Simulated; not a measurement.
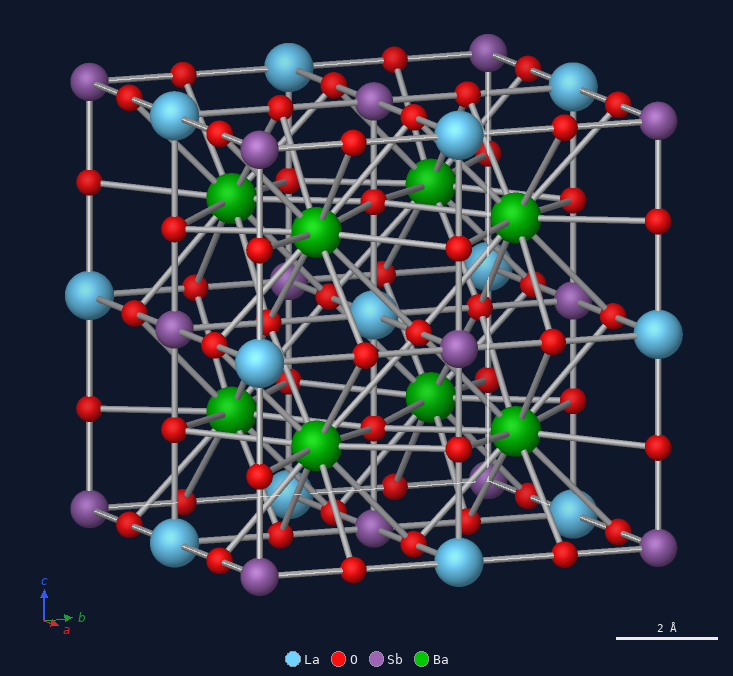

Ball-and-stick model, viewed slightly off an axis. One conventional unit cell is framed, with atoms on its boundary repeated. Cell: a = 8.64 Å, b = 8.64 Å, c = 8.64 Å, α = 90.00°, β = 90.00°, γ = 90.00°.

The model is a generated cell, made by putting these elements into a known structure type (the compound may or may not exist in this form); its atoms and cell weren't optimised. It went into a calculation with the program.

**Summary of the structure:**

Chemical formula Ba2LaSbO6. The atoms follow space group Fm-3m (No. 225); the Bravais lattice is face-centred cubic. This arrangement goes by the name double perovskite (elpasolite, K₂NaAlF₆ type). It has 40 atoms to the cell (8 Ba, 4 La, 4 Sb, 24 O). La bonds to six O in an octahedral arrangement at about 2.3 Å. O is linked to four Ba, one La and one Sb in a distorted octahedral arrangement (about 3.1 Å to Ba, 2.3 Å to La, 2.0 Å to Sb). About every Sb there are six O in an octahedral arrangement at about 2.0 Å. Ba is linked to twelve O in a cuboctahedral arrangement at about 3.1 Å. The bonds build a three-dimensional framework.

Run with DFT, PAW plane waves, r2SCAN and these settings: a kinetic-energy cutoff of 500 eV, k-points about 0.25 Å⁻¹ apart, Fermi-Dirac smearing of 0.1 eV, no spin polarisation.

**Classify it as metallic or gapped, with the value.**

An insulator at this level, with a gap of 4.74 eV on the k-mesh.

**List the Bader charges.**

Ba +1.60 e; La +2.09 e; Sb +2.93 e; O -1.37 e.

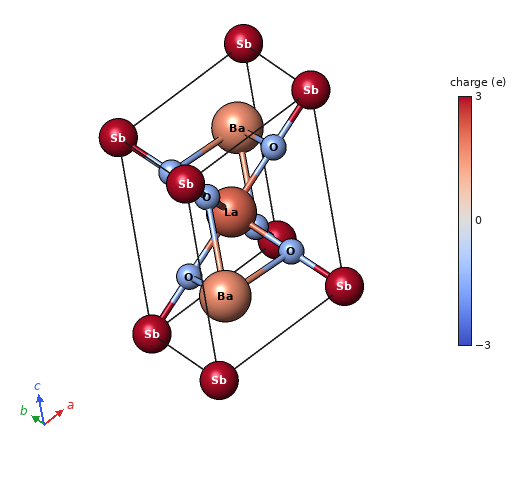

The atoms coloured by those charges. The run's cell of 10 atoms is drawn, so axes and origin can differ from the first picture.

**Are forces and stress small enough to call this relaxed?**

No. The largest force is 1.48 eV/Å, on O. The pressure is 0.7 GPa, so the cell would expand.

Cost: the run behind this (10 atoms in its input) took 93 s of wall time on one thread (processor not recorded). The program was a development build.
